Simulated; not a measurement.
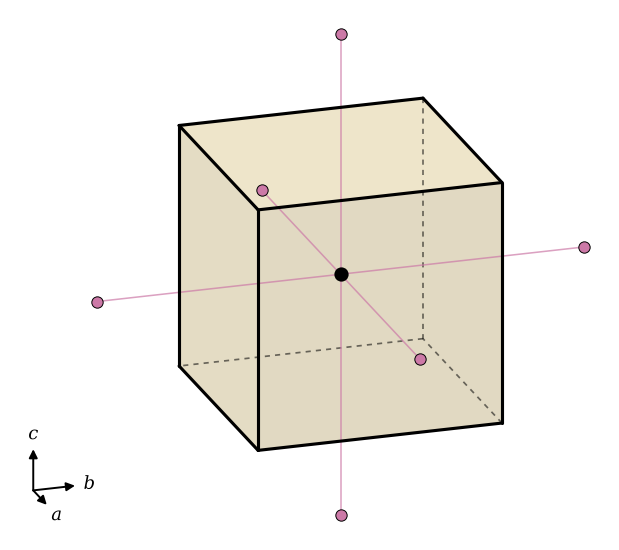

The Wigner–Seitz cell of the crystal's lattice, with lines to the lattice points that define its faces. Crystal: Si, coordinates from a relaxation with DFT, LDA (PW92), plane waves (420 eV) with PAW, scalar-relativistic; the starting structure was generated, so it need not be a known form of this composition. The drawing is computed from the coordinates (standard cell, symmetry found to 0.002 Å).

a = 4.851 Å, b = 4.851 Å, c = 4.851 Å, α = 90.00°, β = 90.00°, γ = 90.00°; lattice centring P.

**What is the cell's combinatorial type?**

A parallelepiped: 6 faces (6 with 4 edges), 12 edges, 8 vertices. Its volume is that of the primitive cell, 114.2 Å³.

**Which lattice vectors do the faces bisect?**

```csv
example,length (Å),faces,edges of each,area (Å²)
a,4.85,6,4,23.5
```

The run behind this (8 atoms in its input) took 6.9 s (wall time) on 2 threads (processor not recorded). The program was a development build.
